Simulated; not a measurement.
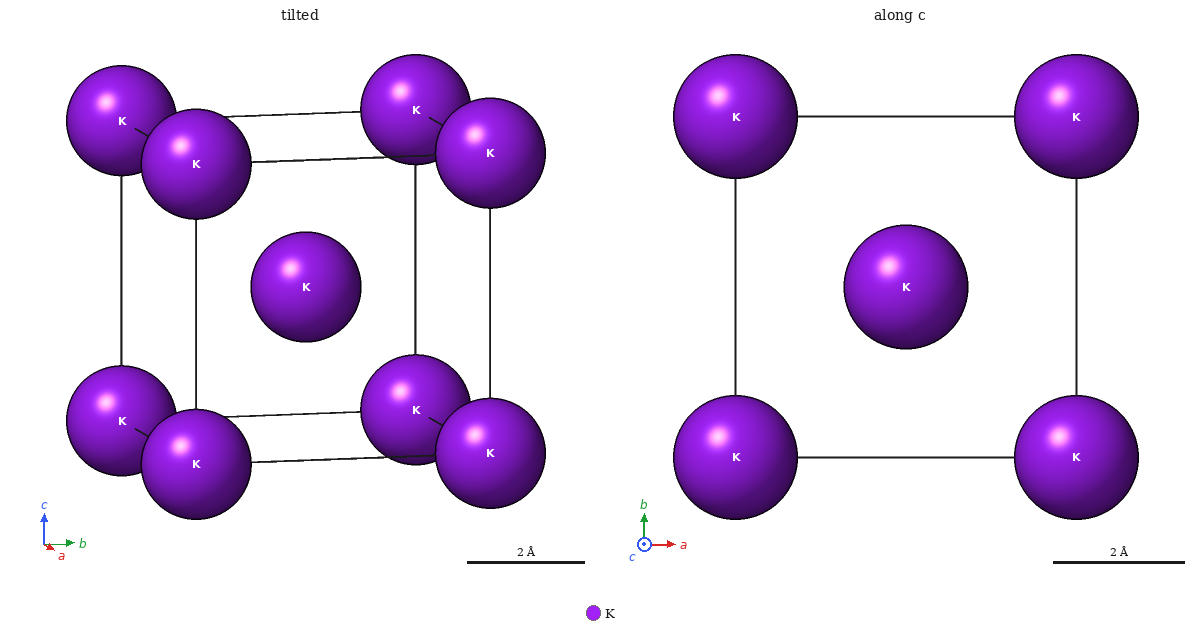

Drawn in the spheres-only manner and seen slightly off an axis and along the c axis. The frame is the conventional unit cell; atoms at its boundary are shown with their periodic copies.

K, body-centred cubic (W type), space group Im-3m (No. 229), a = 5.230 Å, b = 5.230 Å, c = 5.230 Å, α = 90.00°, β = 90.00°, γ = 90.00°. Its origin is the standard structure of this element. Earlier steps of the study may have refined or changed the cell and positions. The program was used for an electronic-structure calculation on it.

This one geometry was computed with an electronic-structure code (DFT, plane waves, PAW) at three levels of theory: LDA, PBE and PBEsol.

How does the band gap change with the level of theory?

All levels give a metal.

Collect the results in a table.

| level | cutoff (eV) | k-mesh of the run's cell | gap (eV) | pressure (GPa) |
| --- | --- | --- | --- | --- |
| LDA | 420 | 12×12×12 | metal | -0.4 |
| PBE | 600 | 12×12×12 | metal | 0.1 |
| PBEsol | 600 | 12×12×12 | metal | 0.0 |

Gaps are taken on the k-mesh, the band path or extra points of each run.

Wall-clock times: LDA single point, 0.53 s on 4 threads; PBEsol single point, 2.4 s on 4 threads; PBE single point, 2.6 s on 2 threads. The processor wasn't recorded. This isn't a like-for-like benchmark. The program was a development build.
